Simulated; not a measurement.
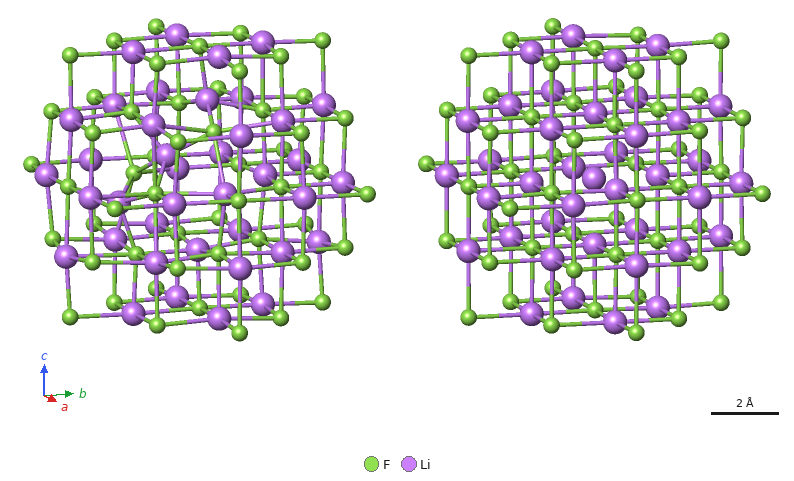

Two geometries of a defect cell of composition F31Li33 (cell charge +2), drawn at one scale. One is the start of a relaxation, the other its converged end. The picture is a ball-and-stick view of the atoms within 5.8 Å of the atom that moves most (axes of the cell of the calculation (origin shifted)), seen slightly off an axis.

Theory: DFT, PBEsol, PAW, plane waves. (plane-wave cutoff 420 eV; k-point mesh 1 × 1 × 1; mesh shifted by (0.25, 0.25, 0.25); no spin polarisation; atoms relaxed in a fixed cell; force threshold 0.03 eV/Å; at most 80 steps)

### Which of the two is the end point?

The left one is the relaxed one. The atom that moves furthest is a Li atom (1.39 Å along [1 −3 2]). By element the largest moves are Li 1.39 Å, F 0.77 Å. The cell stays as it was. Some distances before and after: Li–Li 2.031 → 3.359 Å, Li–Li 2.030 → 3.232 Å, F–Li 2.810 → 1.710 Å, Li–Li 3.456 → 2.359 Å. New near contacts form, among them: F–Li (2.81 → 1.71 Å), F–Li (2.81 → 1.93 Å), F–Li (2.82 → 1.86 Å), F–Li (2.83 → 1.87 Å). Near contacts open, among them: F–Li (1.99 → 2.87 Å), F–Li (2.02 → 2.78 Å). Bond angles that change, for instance: F–Li–F 178.5° → 116.9°, Li–F–Li 91.3° → 143.0°, Li–F–Li 178.8° → 140.3°. After 10 geometry steps the energy has fallen by 5.849 eV per cell of the calculation. The largest force component goes from 3.6 to 0.0088 eV/Å.

Limits of the set-up: the periodic images lie only 8.0 Å apart, so the values are limited by the cell's size; the cell is charged, on a uniform background, and energies carry no finite-size correction.

Timing: the PBEsol relaxation behind this (64 atoms in its input) took 43 s (wall time) on 7 threads of Arm Neoverse V2. Command: `dft run in.yaml --threads 7 --pin off --max-ram 13300MiB --runs-dir r --events-out ev --progress --plain`. The host was shared, and the program was a development build.
